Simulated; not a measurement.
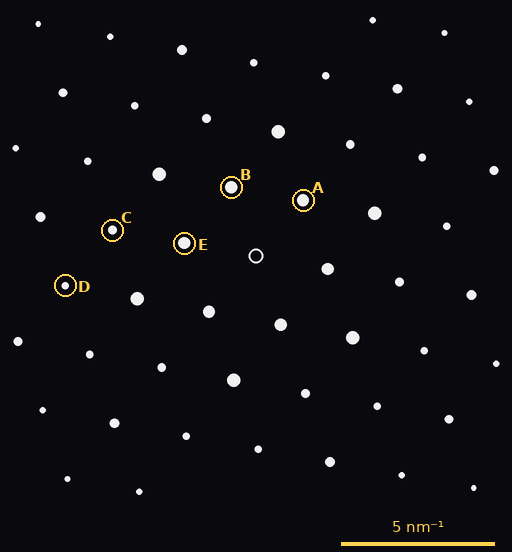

Computed electron diffraction pattern, 100 kV, single scattering only, B = 0.8 Å². The zone axis points towards the electron source and the pattern is seen from the source side.

Crystal: Ti, space group P6/mmm (No. 191), a = 4.819 Å, c = 2.364 Å (hexagonal axes). Structure: coordinates from a relaxation with DFT r2SCAN, scalar-relativistic, plane waves, PAW; the starting structure was generated, so it need not be a known form of this composition.

Spot A is indexed -1 0 0 and spot B 0 -1 0.

**Give hkl for C, D, E.**

C = −2A + 2B = 2 -2 0 (d = 2.087 Å). D = −3A + 2B = 3 -2 0 (d = 1.577 Å). E = −A + B = 1 -1 0 (d = 4.173 Å).

**Find the zone axis.**

The cross product of A and B is parallel to [001]; every spot obeys hu + kv + lw = 0.

**What are the spacings of A and B and the angle between them?**

d(A) = 4.173 Å, d(B) = 4.173 Å, and the angle is 60.0°.

The r2SCAN cell relaxation behind this (2 atoms in its input) took 2.3 min of wall time on one thread (processor not recorded). The program was a development build.
